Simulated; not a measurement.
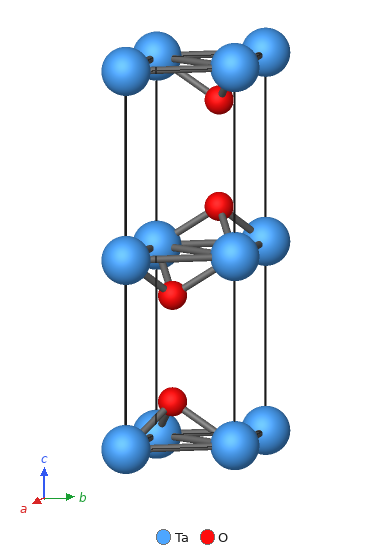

Ball-and-stick representation of a periodic structure, projected slightly off an axis. Atoms at the boundary of the conventional unit cell (the box) are drawn once for each face, edge or corner they touch. Cell: a = 3.03 Å, b = 3.03 Å, c = 10.30 Å, α = 90.00°, β = 90.00°, γ = 120.00°.

The structure comes from a structure type filled with these elements by a generator (whether the compound takes this form wasn't checked). Earlier steps of the study may have refined or changed the cell and positions. It went into a calculation with the program.

> Caption:

The stoichiometry is TaO2. Space group P6_3/mmc (No. 194), lattice primitive hexagonal. One cell contains 2 Ta, 4 O, 6 atoms in all. The coordination shell of Ta holds six Ta and six O (about 3.0 Å to Ta, 2.1 Å to O). The coordination shell of O holds three Ta in a trigonal pyramidal arrangement at about 2.1 Å. The bonds build TaO2 layers parallel to (001).

Run with DFT PBE+D3(BJ), scalar-relativistic, plane waves, PAW and these settings: plane waves to 420 eV, k-grid 15×15×4, Gaussian smearing of 0.1 eV, no spin polarisation.

> Does it come out as a metal, or with a gap?

A metal: bands cross the Fermi level.

> State the Bader charges by element.

Ta +2.43 e; O -1.22 e.

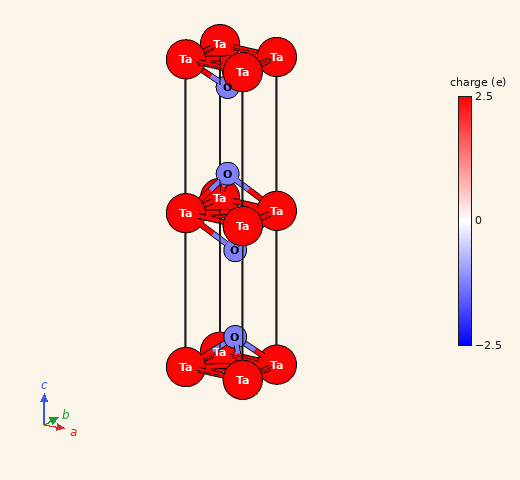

The atoms coloured by those charges. The run's cell of 6 atoms is drawn.

> Is the structure in equilibrium?

Yes. All forces vanish to within 0.01 eV/Å. The pressure is 0.0 GPa, close to zero.

Time and hardware: the PBE+D3(BJ) single point behind this (6 atoms in its input) needed 65 s of wall time on one thread of Intel Xeon 6975P-C (Granite Rapids), with a peak memory of 0.58 GiB. Launch command: `dft run input.yaml --threads 1 --pin off --max-ram 2048MiB --backend cpu --events-out ev --progress --plain --runs-dir out`. The host was shared, so the time is rough. The program was a development build.
